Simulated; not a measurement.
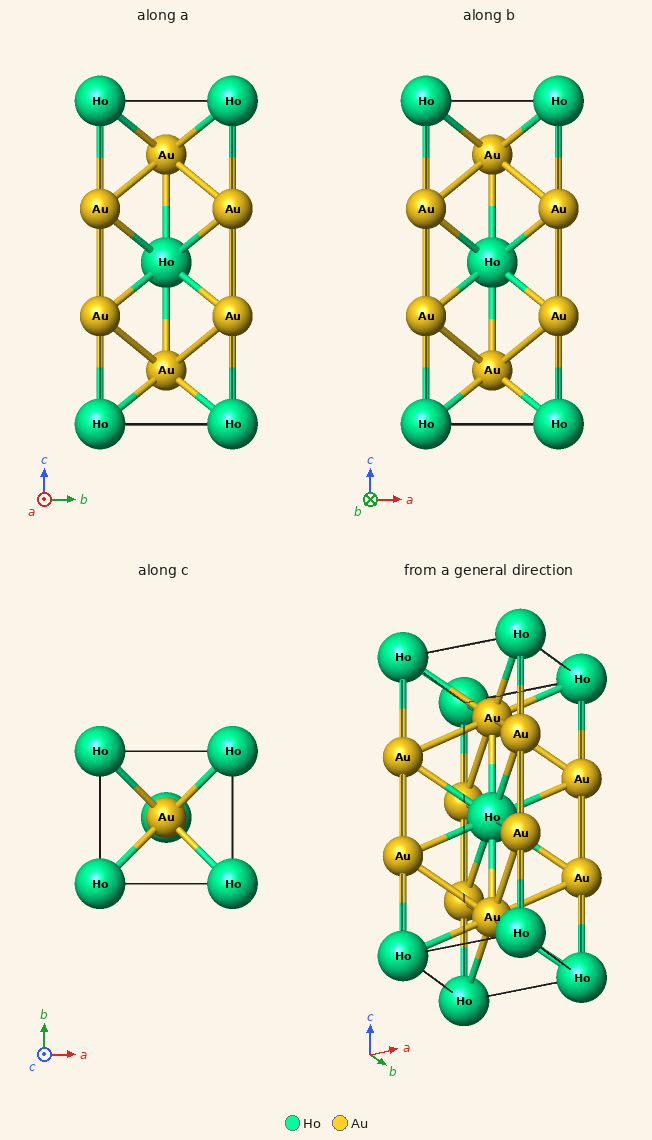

Drawn in the ball-and-stick manner and seen along the a axis, along the b axis, along the c axis and from a general direction. One conventional unit cell is outlined, and atoms on its boundary appear in each equivalent place.

Unit-cell dimensions: a = 3.760 Å, b = 3.760 Å, c = 9.171 Å, α = 90.00°, β = 90.00°, γ = 90.00°.

Formula?

Answer. HoAu$_{2}$. The cell holds 2 Ho, 4 Au, counting shared atoms by their share.

Give the crystal system and centring.

Answer. Body-centred tetragonal.

Determine the space group.

Answer. I4/mmm (No. 139), with Ho on 2a and Au on 4e.

What lies around Ho?

Answer. Each Ho has ten Au at about 3.1 Å.

Describe the bonded network.

Answer. The bonds build a three-dimensional framework.

Provenance: a structure type known for this compound. The geometry comes from a coarse first relaxation with the program, DFT PBE, scalar-relativistic, plane waves, PAW.

Run time: the PBE cell relaxation behind this (3 atoms in its input) needed 52 s (wall time) on 4 threads of Arm Neoverse V2, with a peak memory of 0.63 GiB. The host was shared, so the time is rough. The program was a development build.
